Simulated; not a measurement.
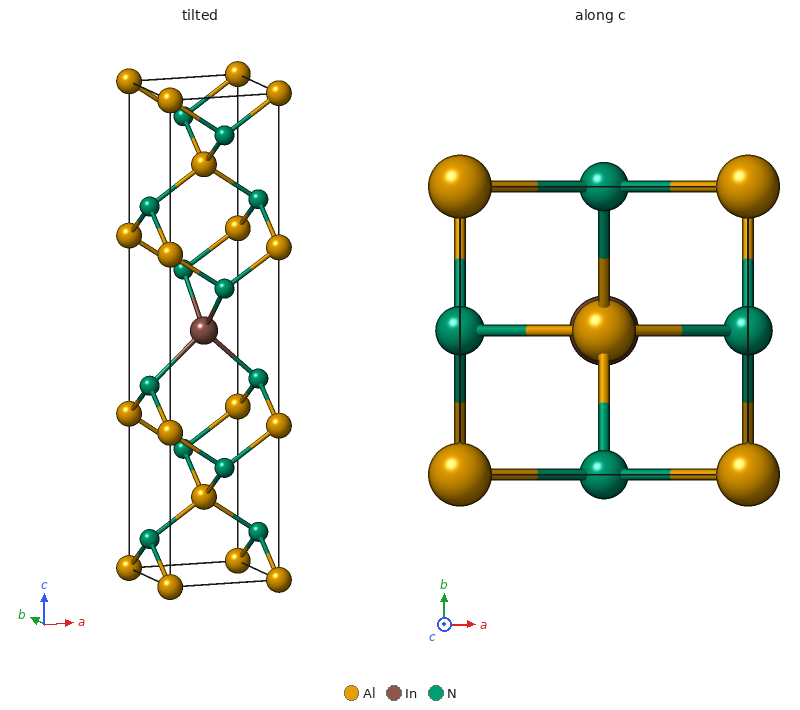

Structure drawing (ball-and-stick), viewed slightly off an axis and along the c axis. One conventional unit cell is outlined, and atoms on its boundary appear in each equivalent place.

Al₅InN₆, space group P-4m2 (No. 115), a = 3.18 Å, b = 3.18 Å, c = 13.55 Å, α = 90.00°, β = 90.00°, γ = 90.00°.

Run with DFT PBE, scalar-relativistic, plane waves, PAW and these settings: a basis cut at 420 eV, an 8×8×2 grid in reciprocal space, Gaussian smearing of 0.02 eV, no spin polarisation.

**Metal or not?**

A semiconductor at this level, with a gap of 2.18 eV on the k-mesh (the true edges may lie between mesh points, so the gap can be somewhat smaller).

It goes back to a structure type filled with these elements by a generator (whether the compound takes this form wasn't checked). The final geometry of a relaxation with the program, DFT PBE, scalar-relativistic, plane waves, PAW is shown.

Timing: a run of the PBE cell relaxation behind this (12 atoms in its input) took 77 s of wall time on one thread of Arm Neoverse V1, with a peak memory of 0.43 GiB. The host was shared, so the time is rough. The program was a development build.
